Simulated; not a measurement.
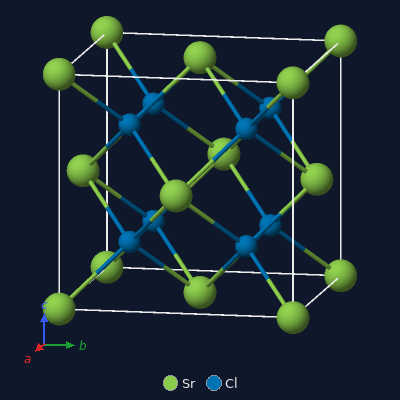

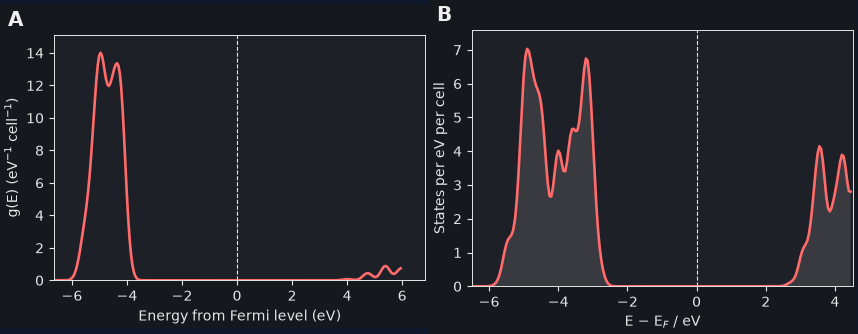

The first picture shows a structure, the second two computed total densities of states of different materials (energies from the Fermi level, put mid-gap where there is a gap; curves built from the levels of the k mesh are broadened by Gaussians of 0.3 to 0.4 eV). The structure was calculated with DFT, PBE, plane waves, PAW, no spin polarisation.

Question: Which plot belongs to the structure shown?

Answer: B. The structure is SrCl₂, space group Fm-3m, 3 atoms in the cell, fluorite type, hydrostatic strain −2.0%, and the calculation gives a gap of 5.5 eV. The other plot: A is KCaF₃, space group Pm-3m, 5 atoms in the cell, cubic perovskite type, hydrostatic strain +2.5% (HSE06, gap 8.0 eV).

Wall-clock times: PBE single point (3 atoms), 1.1 s; HSE06 single point (5 atoms), 37 s. They ran on 2 threads (processor not recorded). This isn't a like-for-like benchmark. The program was a development build.
